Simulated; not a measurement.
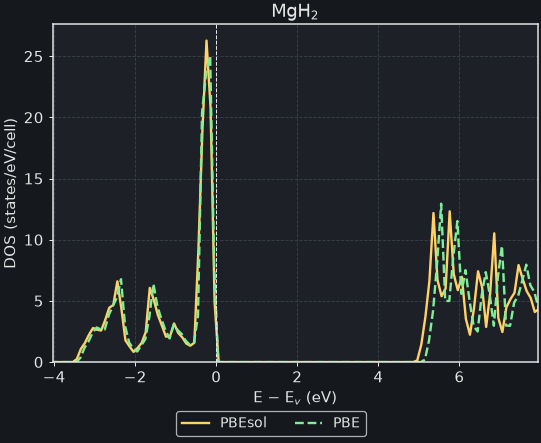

Total densities of states of MgH₂, space group P4_122, 12 atoms in the cell, by two methods on the same cell. Each is counted from its own valence-band top.

> How do the methods compare?

PBEsol gives a gap of 4.94 eV and PBE gives a gap of 5.12 eV.

Settings. PBEsol: DFT PBEsol, scalar-relativistic, plane waves, PAW, no spin polarisation, 4×4×4 k mesh, 420 eV cutoff, Gaussian smearing of 0.02 eV. PBE: DFT PBE, scalar-relativistic, plane waves, PAW, no spin polarisation, 4×4×4 k mesh, 420 eV cutoff, Gaussian smearing of 0.02 eV.

The structure is an invented one, so it need not be a known or stable phase.

Wall times with 12 atoms in the input: PBE single point, 2.1 min; PBEsol single point, 2.2 min. They ran on one thread of Arm Neoverse V1. This isn't a like-for-like benchmark. The hosts were shared, and the program was a development build.
